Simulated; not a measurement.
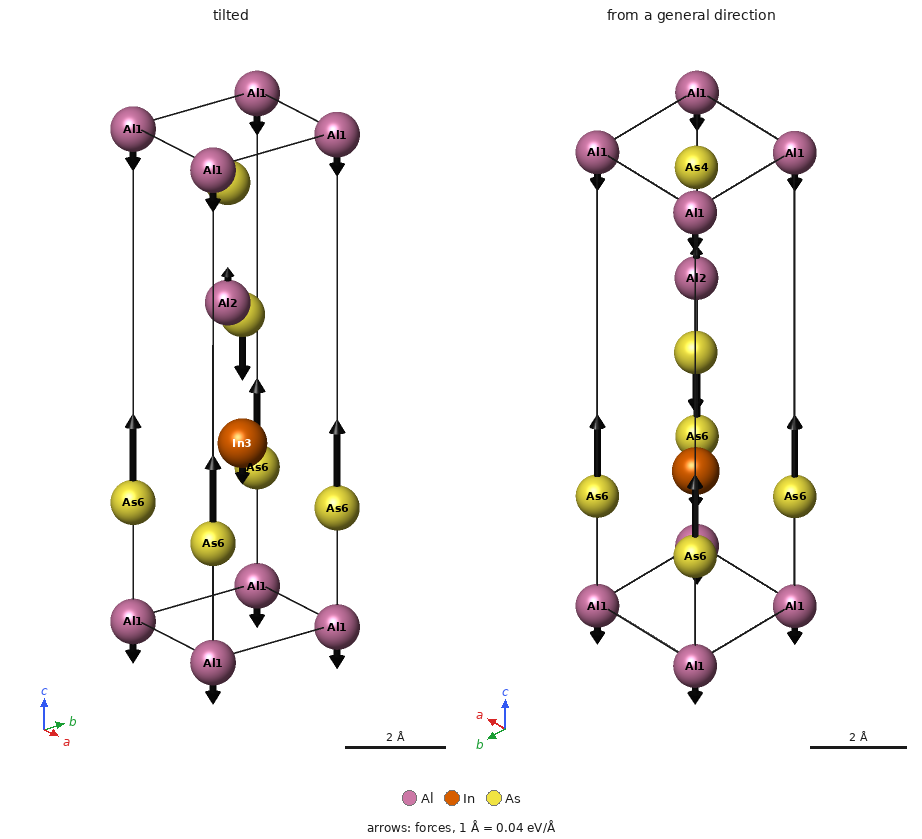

An orthographic spheres-only view of the structure, slightly off an axis and from a general direction. The lines enclose the simulation cell; boundary atoms appear with their images. The arrows are the computed forces on the atoms.

System: Al₂InAs₃. Setup: unnamed code, DFT, PBE0, plane waves, PAW; an energy cutoff of 420 eV, a 6×6×2 mesh of k-points, no spin polarisation.

Q: Is the structure at a minimum of the energy?

A: No. The atoms still feel forces of up to about 0.056 eV/Å, above a usual threshold of 0.01 to 0.03 eV/Å.

Q: Which atom has the biggest force on it?

A: As6, about 0.056 eV/Å.

Its origin is a structure type filled with these elements by a generator (whether the compound takes this form wasn't checked). Earlier steps of the study, as a rule a relaxation of our own, may have changed the cell and positions, so they can lie some per cent off the listed ones. It was the input of a calculation with the program.

The PBE0 single point behind this (6 atoms in its input) took 64 s of wall time on 4 threads of AMD EPYC 9B45 (Zen 5), with a peak memory of 3.1 GiB. The host was shared, so the time is rough. The program was a development build.
